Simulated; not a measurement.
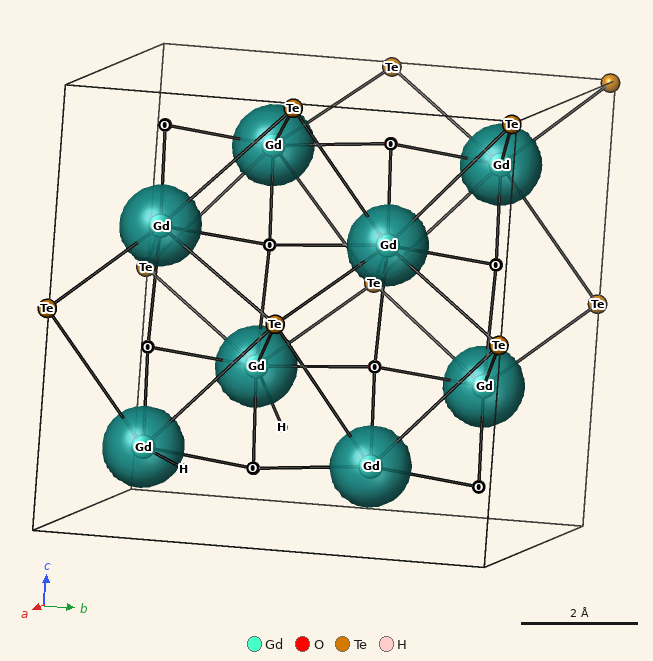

Gd8Te4HO8 (cell with a defect). Isosurfaces of the magnetisation density (up minus down) at +1 (teal) and −1 e/Å³ (pink), seen slightly off an axis. Sticks mark near contacts.

Hubbard U of 6 eV on Gd f only; spin-polarised.

Theory: DFT PBEsol+U, scalar-relativistic, plane waves, PAW.

In a PAW calculation such maps are meaningful between the atoms, not at the nuclei.

Which atoms carry the moments, and with what signs?

The largest spin moments sit on Gd: +6.8 μB (×8) in one cell of 21 atoms, with smaller moments on other sites: H (up to +0.14 μB): parallel moments (a ferromagnetic arrangement) in this solution. The cell of the calculation (21 atoms) carries 57.0 μB of net spin moment. Only one sign reaches the isovalue.

The PBEsol+U relaxation behind this (21 atoms in its input) took 3 min on 8 threads of Arm Neoverse V1, with a peak memory of 2.8 GiB. The host was shared, so the time is rough. The program was a development build.
